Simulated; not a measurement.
## Wannier-function calculation, with input and output: AlGaN2

System: AlGaN2 (4 atoms in the cell).
Method: maximally localised Wannier functions of r2SCAN bands, plane waves, PAW, no spin polarisation.

The structure was built on a prototype by a generator; it need not be a known phase. The geometry comes from this level: r2SCAN. It belongs to a series of runs on one base structure; here: anion p.

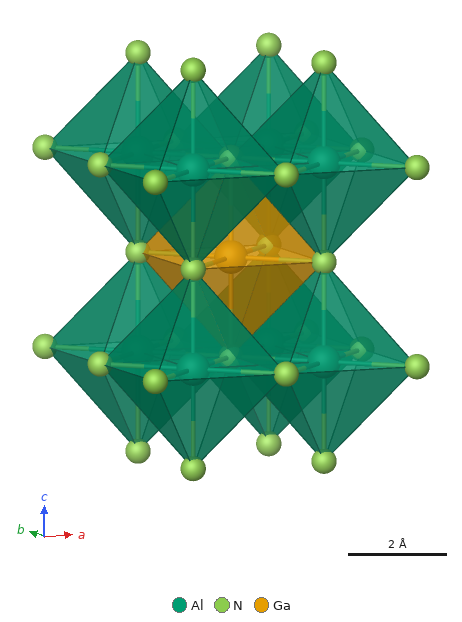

The structure (polyhedral view of the cell of the calculation, seen slightly off an axis; polyhedra are completed across the faces of the cell). An atom can appear more than once, as a periodic image.

Summary:

```json
{"quantity": "outcome", "value": "converged"}
{"quantity": "space group (tolerance 0.01 Å)", "value": "P4/mmm (123)"}
{"quantity": "electrons treated", "value": "26"}
{"quantity": "free energy", "value": "−5103.4329 eV"}
{"quantity": "total spread of the Wannier functions", "value": "8.888 Å²"}
{"quantity": "Fermi energy", "value": "12.125 eV"}
{"quantity": "gap on the k-point mesh", "value": "1.74 eV"}
{"quantity": "hardware", "value": "4 threads of Arm Neoverse V2, 24 GiB of memory available, shared host"}
{"quantity": "wall time", "value": "2.3 s (CPU time 8.1 s)"}
{"quantity": "peak memory", "value": "0.39 GiB"}
```

Input:
```yaml
crystal:
  lattice:
    - [2.9225650159, 0.0, 0.0]
    - [0.0, 2.9225650159, 0.0]
    - [0.0, 0.0, 4.1372293906]
  atoms:
    - { symbol: Al, position: [0.0, 0.0, 0.0] }
    - { symbol: "N", position: [0.0, 0.0, 0.5] }
    - { symbol: Ga, position: [0.5, 0.5, 0.5] }
    - { symbol: "N", position: [0.5, 0.5, 0.0] }
kpoints:
  mp_grid: { grid: [6, 6, 6] }
  band_path:
    path:
      - [[0.0, 0.0, 0.0], [-1.772599031356e-50, 0.5, 5.244495188633e-34], [0.5, 0.5, 6.075306307624e-34], [0.0, 0.0, 0.0], [-1.959523762578e-51, 4.526573238058e-51, 0.5], [-2.918408154387e-50, 0.5, 0.5], [0.5, 0.5, 0.5], [-1.959523762578e-51, 4.526573238058e-51, 0.5]]
      - [[-1.772599031356e-50, 0.5, 5.244495188633e-34], [-2.918408154387e-50, 0.5, 0.5]]
      - [[0.5, 0.5, 6.075306307624e-34], [0.5, 0.5, 0.5]]
    npoints: 10
hamiltonian:
  xc: r2scan
scf:
  occupations: { method: fixed }
  n_extra_bands: 6
output:
  forces: false
  stress: false
  eigenvalues: true
  wannier:
    kmesh: [6, 6, 4]
    projections: [{ species: "N", l: p, shell: 2 }]
    minimise: true
    write_hr: true
    conv_tol: 1.0e-08
    max_iter: 3000
  write_density: true
  write_potential: true
  elf: true
  volumetric_format: npy
```

File wannier.win:
```
! dft wannier90 interface
! projections by site (counted from 0) and shell: 1 2P, 3 2P
! states of the run's bands (counted from 1): 8-13
! their least projectability: 0.6055
num_bands = 6
num_wann  = 6
num_iter  = 2000
conv_tol = 1e-8
conv_window = 5
guiding_centres = true
write_hr = true

begin unit_cell_cart
Ang
             2.9225650159                      0.0                      0.0
                      0.0             2.9225650159                      0.0
                      0.0                      0.0             4.1372293906
end unit_cell_cart

begin atoms_frac
Al                       0.0                      0.0                      0.0
N                        0.0                      0.0                      0.5
Ga                       0.5                      0.5                      0.5
N                        0.5                      0.5                      0.0
end atoms_frac

mp_grid = 6 6 4
```

Run as:
```bash
dft run input.yaml --threads 4 --pin off --max-ram 3686MiB --backend cpu --events-out ev --progress --plain --runs-dir out
```

What the program printed:
```
scf.n_extra_bands = 6 over 13 filled bands (N_el = 26.0): the run solves 19 bands
Engine: dft, aarch64-unknown-linux-gnu
Pseudopotentials: kind: paw
Pseudopotential: Al, paw, valence charge 3, recommended cutoff 500 eV (meta_gga), Al.paw
Pseudopotential: N, paw, valence charge 5, recommended cutoff 500 eV (meta_gga), N.paw
Pseudopotential: Ga, paw, valence charge 13, recommended cutoff 500 eV (meta_gga), Ga.paw
Functional definition: r2SCAN
  parameter k0 = 0.174
  parameter k1 = 0.065
  parameter a1 = 4.9479
  exchange = r2scan_x(k0 = k0, k1 = k1, a1 = a1)
  correlation = r2scan_c
Crystal: 4 atoms, lattice volume = 35.338 Å³
Basis set: ecut = 500 eV, 903 PW (Γ), exchange–correlation on 96×96×128 points (64 copies of the dense FFT grid, shifted against one another)
Bands: 19, of which v1, the nominal top of the filled ones, is band 13 counted from 1 (12 counted from 0)
Symmetry: 16 space group operations
Space group: P4/mmm (ITA 123), of the structure as read, at distance tolerance 3.3e-5 Å
k-points: 40 of 216
Non-local potential: Al, projectors of the file, l = 0: 2, l = 1: 2, l = 2: 1
Non-local potential: N, projectors of the file, l = 0: 2, l = 1: 2, l = 2: 1
Non-local potential: Ga, projectors of the file, l = 0: 2, l = 1: 2, l = 2: 3, l = 3: 1
PAW form: soft (Blöchl's): semilocal exchange-correlation on the pseudo side does not see the compensation charge
PAW frozen core: Al, regenerated for the run's functional (the file was generated under x = pbe(κ = 0.804, μ = 0.2195149727645171), c = pbe(β = 0.06672455060314922))
PAW frozen core: N, regenerated for the run's functional (the file was generated under x = pbe(κ = 0.804, μ = 0.2195149727645171), c = pbe(β = 0.06672455060314922))
PAW frozen core: Ga, regenerated for the run's functional (the file was generated under x = pbe(κ = 0.804, μ = 0.2195149727645171), c = pbe(β = 0.06672455060314922))
PAW one-centre angular grid: Al, 302 points (default); XC on 160 Gauss nodes
PAW one-centre angular grid: N, 302 points (default); XC on 160 Gauss nodes
PAW one-centre angular grid: Ga, 590 points (default); XC on 160 Gauss nodes
Initial density: superposition of atomic densities (neutral atoms: chi_scale 0, normalization atom), corrected by the library's trained network
Initial wavefunctions: pseudopotential atomic-orbital guess
Functional: x = r2scan, c = r2scan; τ floored in thin density (d = 2e-4 eV/Å³)
SCF iter   1: F=—  HF=-5103.243394 eV  |F-HF|=—  |Δ(HF+E_count)|=         —  Δρ=1.30e-2  dr2=2.80e-2  dr2_τ=2.52e-1  ethr=1.77e-3  ⟨swp⟩=4.8  Hψ=3215  notcnv=0  defer=142
preconditioner: auto → none  [insulator: Δε(μ)=1.675 eV  Ē_g=19.009 eV  n_scr=6 (ndim 8)  ℏωp=31.9 eV  f_vac=0.000  ε∞_Penn≈3.8]
SCF iter   2: F=—  HF=-5103.432210 eV  |F-HF|=—  |Δ(HF+E_count)|=   1.89e-1  Δρ=6.29e-3  dr2=8.09e-3  dr2_τ=1.66e-4  ethr=1.08e-4  ⟨swp⟩=3.0  Hψ=1735  notcnv=0  defer=160
SCF iter   3: F=—  HF=-5103.433178 eV  |F-HF|=—  |Δ(HF+E_count)|=   9.68e-4  Δρ=3.57e-3  dr2=1.85e-3  dr2_τ=2.04e-4  ethr=3.11e-5  ⟨swp⟩=2.2  Hψ=1231  notcnv=0  defer=160
SCF iter   4: F=—  HF=-5103.432910 eV  |F-HF|=—  |Δ(HF+E_count)|=   2.69e-4  Δρ=7.76e-4  dr2=1.89e-4  dr2_τ=5.78e-5  ethr=7.12e-6  ⟨swp⟩=2.0  Hψ=1235  notcnv=0  defer=160
SCF iter   5: F=—  HF=-5103.432885 eV  |F-HF|=—  |Δ(HF+E_count)|=   2.48e-5  Δρ=2.56e-4  dr2=2.53e-5  dr2_τ=3.30e-6  ethr=7.28e-7  ⟨swp⟩=2.0  Hψ=1196  notcnv=0  defer=125
SCF iter   6: F=—  HF=-5103.432877 eV  |F-HF|=—  |Δ(HF+E_count)|=   7.92e-6  Δρ=7.69e-5  dr2=1.25e-6  dr2_τ=1.32e-7  ethr=9.72e-8  ⟨swp⟩=2.0  Hψ=876  notcnv=0  defer=68
SCF iter   7: F=—  HF=-5103.432877 eV  |F-HF|=—  |Δ(HF+E_count)|=   9.82e-9  Δρ=4.13e-5  dr2=5.75e-7  dr2_τ=3.97e-8  ethr=4.82e-9  ⟨swp⟩=2.0  Hψ=1149  notcnv=0  defer=68
SCF iter   8: F=-5103.432877 eV  HF=-5103.432877 eV  |F-HF|=2.39e-8  |Δ(HF+E_count)|=   8.91e-8  Δρ=1.11e-5  dr2=4.14e-8  dr2_τ=4.43e-10  ethr=3.85e-10  ⟨swp⟩=6.0  Hψ=3622  notcnv=0
SCF 1 converged in 8 iterations: F = -5103.432877 eV  dr2 = 4.14e-8
  greatest PAW one-centre occupation: 0.997 electrons in one spin orbital (limit 2), on the Ga atom at site 2 (counted from 0), in its partial waves of l = 2
NSCF: frozen V_eff on 93 k-points
NSCF: frozen V_eff on 34 k-points
the Wannier pass solved 34 of the 144 points of its mesh, and has the states at the others by symmetry: states obtained by the crystal's operations at points that were solved too leave a residual of 3.19e-13 eV (read by the count's bands and the next), within 6.67e-6 eV
SCF converged after 8 iterations
Free energy (F): -5103.432877 eV
Harris-Foulkes:  -5103.432877 eV  (|F-HF|=2.39e-8)
Internal energy: -5103.432877 eV  (E = F + TS)
E sigma→0 (E₀):  -5103.432877 eV
Fermi energy:    12.124858 eV
--- Per-component energies (eV) ---
  E_band       = 68.000304
  E_kinetic    = 412.245830
  E_local      = -2179.067273  (includes V_loc(G=0)·N_el)
  E_nonlocal   = 532.901211
  E_hartree    = 1017.565765
  E_xc         = -221.769547
  E_vxc        = -264.289108  (∫ρ·V_xc dr)
  E_paw        = -2743.581785  (= ΣΔE_a)
  E_vpaw       = -482.954782  (= ΣTr[D̂ρ^β])
  E_aug_tail   = -0.000024  (compensation charges beyond the density's cutoff)
  E_vtau       = 14.036835  (kinetic-family band-sum trace: ∫τ·v_τ [+ j·A + Jᵃ·Aᵃ] dr)
  E_ewald      = -1920.954746
  E_core_change = -0.772307  (= ΣΔE_core)
  E_smearing   = -0.000000  (= −TS)
  E_closure    = -0.000000  (closes the sum)
  Σ components = -5103.432877   (vs F -5103.432877, Δ=0.00e0)
--- Band table (eV; the first three rows and the last of 40) ---
  k-point 0: bands = ["-6.1485", "-3.8272", "-2.2901", "-2.0264", "-2.0252", "-2.0252", "-0.0526", "4.7053", "9.0902", "9.0902", "11.8407", "11.8407", "11.8465", "14.7632", "17.2499", "19.1649", "26.1217", "26.1217", "26.2747"]
  k-point 1: bands = ["-5.9662", "-3.8704", "-2.2896", "-2.0301", "-2.0301", "-2.0263", "-0.6526", "5.4091", "9.2456", "9.2456", "11.1470", "11.6247", "11.6247", "15.3870", "17.9152", "19.3443", "25.3201", "25.7277", "26.2295"]
  k-point 2: bands = ["-5.4668", "-4.0674", "-2.2886", "-2.0400", "-2.0400", "-2.0261", "-1.6368", "6.8042", "9.6782", "9.6782", "9.7988", "11.0746", "11.0746", "16.8847", "19.2417", "19.8162", "23.6307", "24.2085", "24.5159"]
  k-point 39: bands = ["-4.1062", "-2.2028", "-2.1831", "-2.1831", "-1.9475", "-1.8579", "0.6212", "6.2233", "6.2233", "6.7673", "6.7673", "7.5885", "8.1726", "18.6084", "20.2460", "23.0945", "23.0945", "23.6603", "24.2125"]
Wannier search: line search 1 of at most 3000: gauge-dependent spread (as the search counts it) 0.0915410 Å², largest recent change 4.2e-3 Å² and fall left 1.2e-6 Å² against conv_tol 1.0e-8 Å², 0 stops escaped
```

File rho_z.tsv:
```
# z_ang	rho[e/angstrom^3]
# format = dft-planar-average/11
# lattice	2.922565016	0.000000000	0.000000000
# lattice	0.000000000	2.922565016	0.000000000
# lattice	0.000000000	0.000000000	4.137229391
# sites	4
# site	13	0.000000000	0.000000000	0.000000000
# site	7	0.000000000	0.000000000	2.068614695
# site	31	1.461282508	1.461282508	2.068614695
# site	7	1.461282508	1.461282508	0.000000000
0.000000	7.290983e-1
0.129288	7.040713e-1
0.258577	6.317780e-1
0.387865	5.269004e-1
0.517154	4.183166e-1
0.646442	3.315921e-1
0.775731	2.743934e-1
0.905019	2.449516e-1
1.034307	2.419577e-1
1.163596	2.678310e-1
1.292884	3.304144e-1
1.422173	4.454025e-1
1.551461	6.524872e-1
1.680749	1.032687e0
1.810038	1.646078e0
1.939326	2.332633e0
2.068615	2.652189e0
2.197903	2.332633e0
2.327192	1.646078e0
2.456480	1.032687e0
2.585768	6.524872e-1
2.715057	4.454025e-1
2.844345	3.304144e-1
2.973634	2.678310e-1
3.102922	2.419577e-1
3.232210	2.449516e-1
3.361499	2.743934e-1
3.490787	3.315921e-1
3.620076	4.183166e-1
3.749364	5.269004e-1
3.878653	6.317780e-1
4.007941	7.040713e-1
```

File v_z.tsv:
```
# z_ang	v_es[eV]	v_tot[eV]
# format = dft-planar-average/11
# xc	r2scan
# density_cutoff_ev	2000
# datasets	Al=:simpson_from_first_knot:soft:shift=0	N=:simpson_from_first_knot:soft:shift=0	Ga=:simpson_from_first_knot:soft:shift=0
# lattice	2.922565016	0.000000000	0.000000000
# lattice	0.000000000	2.922565016	0.000000000
# lattice	0.000000000	0.000000000	4.137229391
# sites	4
# site	13	0.000000000	0.000000000	0.000000000
# site	7	0.000000000	0.000000000	2.068614695
# site	31	1.461282508	1.461282508	2.068614695
# site	7	1.461282508	1.461282508	0.000000000
0.000000	-3.465070e-1	-1.493075e1
0.129288	1.333134e-1	-1.435386e1
0.258577	1.494226e0	-1.255344e1
0.387865	3.516996e0	-9.726179e0
0.517154	5.897337e0	-6.189136e0
0.646442	8.259805e0	-2.802195e0
0.775731	1.013090e1	-5.485187e-2
0.905019	1.129500e1	1.410793e0
1.034307	1.174151e1	1.834943e0
1.163596	1.129899e1	1.224262e0
1.292884	1.002796e1	-9.420307e-1
1.422173	7.965842e0	-4.030626e0
1.551461	5.286652e0	-7.853334e0
1.680749	2.461032e0	-1.184536e1
1.810038	-2.172242e-2	-1.510631e1
1.939326	-1.704621e0	-1.715570e1
2.068615	-2.296822e0	-1.788096e1
2.197903	-1.704621e0	-1.715570e1
2.327192	-2.172242e-2	-1.510631e1
2.456480	2.461032e0	-1.184536e1
2.585768	5.286652e0	-7.853334e0
2.715057	7.965842e0	-4.030626e0
2.844345	1.002796e1	-9.420307e-1
2.973634	1.129899e1	1.224262e0
3.102922	1.174151e1	1.834943e0
3.232210	1.129500e1	1.410793e0
3.361499	1.013090e1	-5.485187e-2
3.490787	8.259805e0	-2.802195e0
3.620076	5.897337e0	-6.189136e0
3.749364	3.516996e0	-9.726179e0
3.878653	1.494226e0	-1.255344e1
4.007941	1.333134e-1	-1.435386e1
```

File wannier.spreads.toml:
```
omega_i_ang2 = 8.796747109769136
omega_d_ang2 = 0.00000000000000000000000000046514700726274745
omega_od_ang2 = 0.09153938290985743
omega_total_ang2 = 8.888286492678994
least_projectability = 0.6054826380696201
b_vectors_match_mmn = true
n_iter = 7
converged = true
rejected_fitted_steps = 0

[[wannier]]
r = [1.4612825079499925, 1.4612825079499925, 0.00000000000000004675535895063356]
spread = 1.329609120842627

[[wannier]]
r = [1.4612825079499925, 1.4612825079499925, 0.00000000000000003743447544480693]
spread = 1.3296091208517495

[[wannier]]
r = [0.000000000000000023041220773147036, -0.0000000000000000024777869975664864, 2.0686146953000066]
spread = 1.3422058385969056

[[wannier]]
r = [-0.000000000000000011467151266463203, 0.00000000000000002940001876681038, 2.068614695300007]
spread = 1.623760517174052

[[wannier]]
r = [-0.00000000000000003409080321391757, 0.000000000000000016360163213624145, 2.068614695300007]
spread = 1.6237605171768044

[[wannier]]
r = [1.4612825079499923, 1.4612825079499925, 0.000000000000000004558999160738821]
spread = 1.6393413780367823

[[curvature_check]]
after_line_search = 7
omega_tilde_before_ang2 = 0.09153938290985743
krylov_steps = 18
lowest_ritz_value_ang2 = 0.0763164317478539
residual_ang2 = 1.1267663782310937e-10
settled = true
outcome = "no-negative-curvature"
```

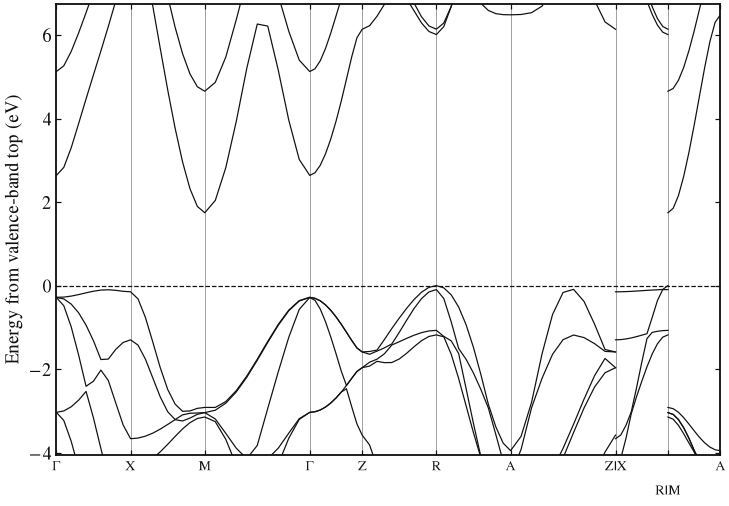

Band structure along Γ–X–M–Γ–Z–R–A–Z|X–R|M–A, with energies from the valence-band top. There is a gap of 1.74 eV on this path, indirect, from R to M.

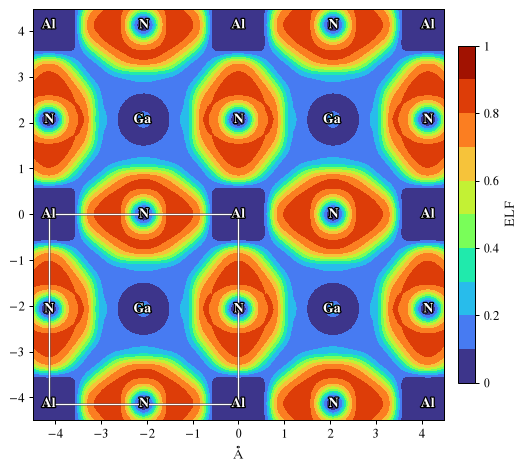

ELF on the (110) plane of the conventional cell. Atoms in the plane: Al, N and Ga. Al–N (2.07 Å): the ELF is about 0.80 at the midpoint. Ga–N (2.07 Å): the ELF is about 0.40 at the midpoint. The fields are those of the smooth PAW valence density.

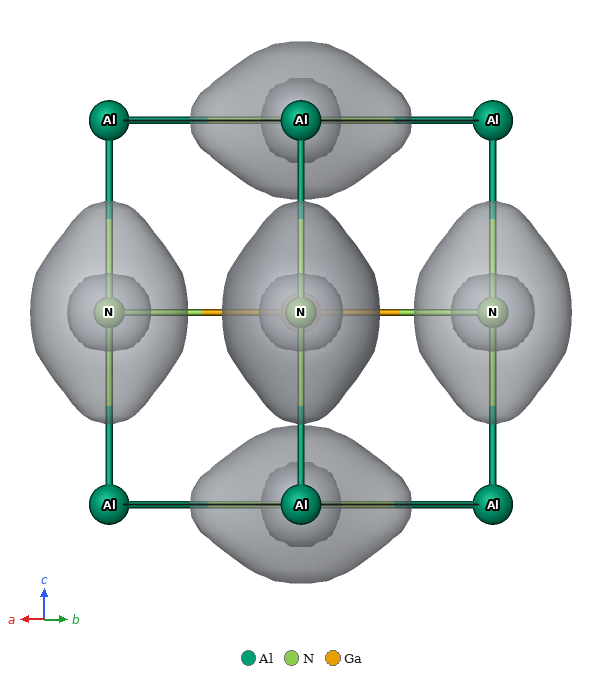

Isosurface of the electron localisation function at 0.7 (grey), seen along [110]. Core shells and regions of very low density are left out. Sticks mark near contacts. The outline is the cell set on symmetry axes. Values along some short contacts: Al–N (2.07 Å): the ELF is about 0.80 at the midpoint. Ga–N (2.07 Å): the ELF is about 0.40 at the midpoint.
